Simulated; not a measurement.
System: Cs3Bi.

```
Cs Bi
1.0
     9.36045    0.00000    0.00000
     0.00000    9.36045    0.00000
     0.00000    0.00000    9.36045
Cs Bi
12 4
Direct
  0.25000 0.25000 0.25000
  0.75000 0.75000 0.25000
  0.75000 0.25000 0.75000
  0.25000 0.75000 0.75000
  0.75000 0.25000 0.25000
  0.25000 0.75000 0.25000
  0.25000 0.25000 0.75000
  0.75000 0.75000 0.75000
  0.50000 0.00000 0.00000
  0.00000 0.50000 0.00000
  0.00000 0.00000 0.50000
  0.50000 0.50000 0.50000
  0.00000 0.00000 0.00000
  0.50000 0.50000 0.00000
  0.50000 0.00000 0.50000
  0.00000 0.50000 0.50000
```

Space group Fm-3m; started from the cubic alkali pnictide (D0_3 / full Heusler) prototype, which need not be the ambient phase.

All numbers below come from an electronic-structure code, DFT, PBE0, plane waves, PAW.

### What can the converged valence pseudo-density and electron localisation function tell about the bonding?

Cs–Bi (4.05 Å): the density is about 0.07 e/Å³ at the midpoint; the ELF peaks at about 0.60 in the valence shell of Bi, 1.5 Å from its nucleus, and drops to about 0.10 between the two atoms: no shared electron pair shows on this line.
Cs–Bi (4.68 Å): ρ at the midpoint is about 0.04 e/Å³, with its minimum of 0.03 e/Å³ about 2.1 Å from Cs; the ELF peaks at about 0.65 in the valence shell of Bi, 1.8 Å from its nucleus, and drops to about 0.05 between the two atoms: no shared electron pair shows on this line.

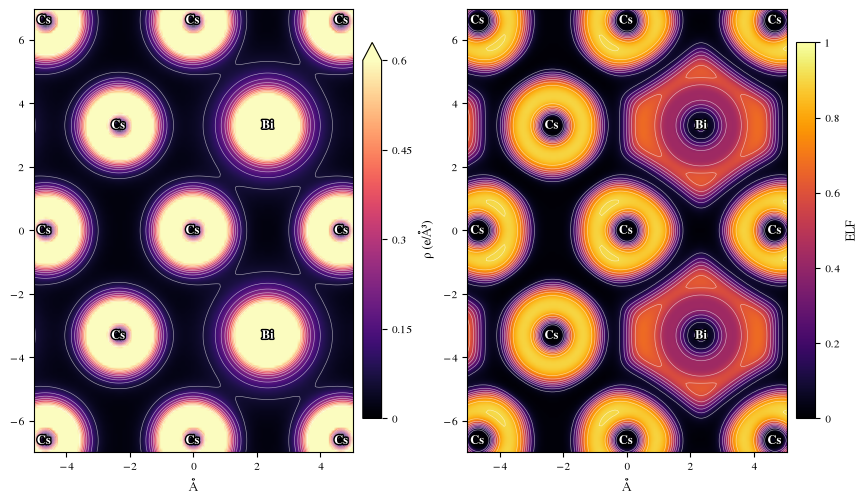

Computed valence pseudo-density and electron localisation function on the (011) plane of the conventional cell, in this order. 

Core electrons are frozen (PAW), and the valence fields are smoothed inside the atomic spheres.

The PBE0 single point behind this (4 atoms in its input) took 1.9 min of wall time on 2 threads of Intel Xeon 6975P-C (Granite Rapids). The command was `dft run input.yaml --threads 2 --pin off --max-ram 2211MiB --backend cpu --events-out ev --progress --plain --runs-dir out`. The host was shared with other jobs. The program was a development build.
